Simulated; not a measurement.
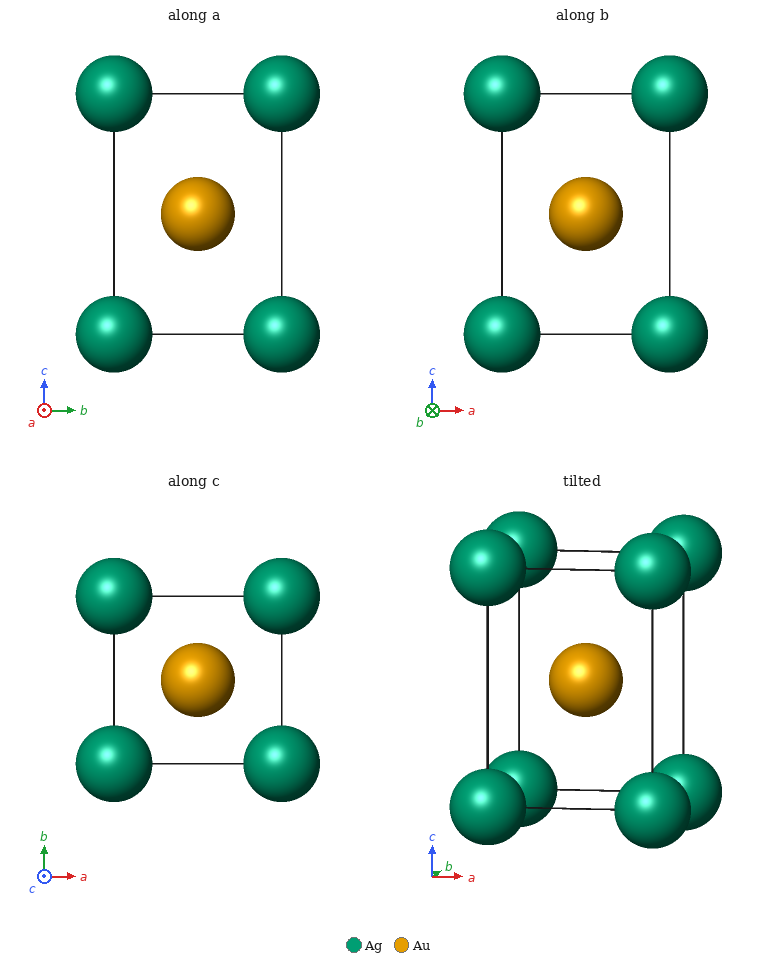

The structure above is drawn in spheres-only style and viewed along the a axis, along the b axis, along the c axis and slightly off an axis. Atoms at the boundary of the conventional unit cell (the box) are drawn once for each face, edge or corner they touch.

Lattice parameters: a = 2.918 Å, b = 2.918 Å, c = 4.189 Å, α = 90.00°, β = 90.00°, γ = 90.00°.

Q: From the views, write a table of Wyckoff sites.

A: Space group P4/mmm (No. 123).
| atom | site | x | y | z |
| --- | --- | --- | --- | --- |
| Ag | 1a | 0.0000 | 0.0000 | 0.0000 |
| Au | 1d | 0.5000 | 0.5000 | 0.5000 |

It goes back to a structure type filled with these elements by a generator (whether the compound takes this form wasn't checked). This is the structure after a relaxation with the program, DFT PBE, scalar-relativistic, plane waves, PAW.

The PBE cell relaxation behind this (2 atoms in its input) took 64 s of wall time on one thread of Intel Xeon 6975P-C (Granite Rapids), with a peak memory of 0.61 GiB. The host was shared, and the program was a development build.
